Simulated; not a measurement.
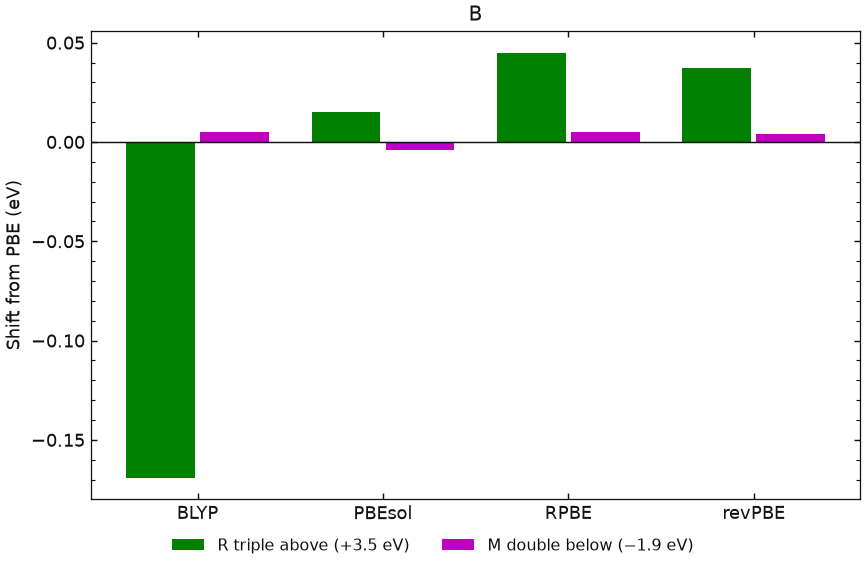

Levels near the Fermi level of simple cubic B, space group Pm-3m, 1 atom in the cell (cubic a = 1.885 Å), a metal, by five methods on one cell, as shifts from PBE. Each level is counted from the Fermi level of its run and named by k point, degeneracy (spin aside) and side; the legend gives its PBE energy.

Which method departs most from PBE, and how?

BLYP: it moves R triple above by −0.17 eV and M double below by 0.00 eV. At these levels the other methods stay within 0.04 eV of PBE.

```csv
method,R triple above (eV),M double below (eV)
BLYP,3.28,−1.91
PBE,3.45,−1.91
PBEsol,3.47,−1.91
RPBE,3.50,−1.91
revPBE,3.49,−1.91
```

Settings. BLYP: built-in PAW, 14×14×14 k mesh, 420 eV cutoff, Fermi-Dirac smearing of 0.05 eV. PBE: built-in PAW, 14×14×14 k mesh, 420 eV cutoff, Fermi-Dirac smearing of 0.05 eV. PBEsol: built-in PAW, 14×14×14 k mesh, 420 eV cutoff, Fermi-Dirac smearing of 0.05 eV. RPBE: built-in PAW, 14×14×14 k mesh, 420 eV cutoff, Fermi-Dirac smearing of 0.05 eV. revPBE: built-in PAW, 14×14×14 k mesh, 420 eV cutoff, Fermi-Dirac smearing of 0.05 eV. No run carries moments or holds spin-orbit coupling.

The cell was built by a generator and needn't be a form met in nature. BLYP, PBEsol, RPBE and revPBE: the PAW data sets were made with another functional. The Fermi levels are those of this mesh and smearing.

Wall time of the runs: PBE band structure, 0.53 s; PBEsol band structure, 0.54 s; RPBE band structure, 0.55 s; BLYP band structure, 0.57 s; revPBE band structure, 0.59 s. They ran on 2 threads of Arm Neoverse V2. Launch command: `dft run input.yaml --threads 2 --pin off --max-ram 5632MiB --backend cpu --events-out ev --progress --plain --runs-dir out`. This isn't a like-for-like benchmark. The hosts were shared, and the program was a development build.
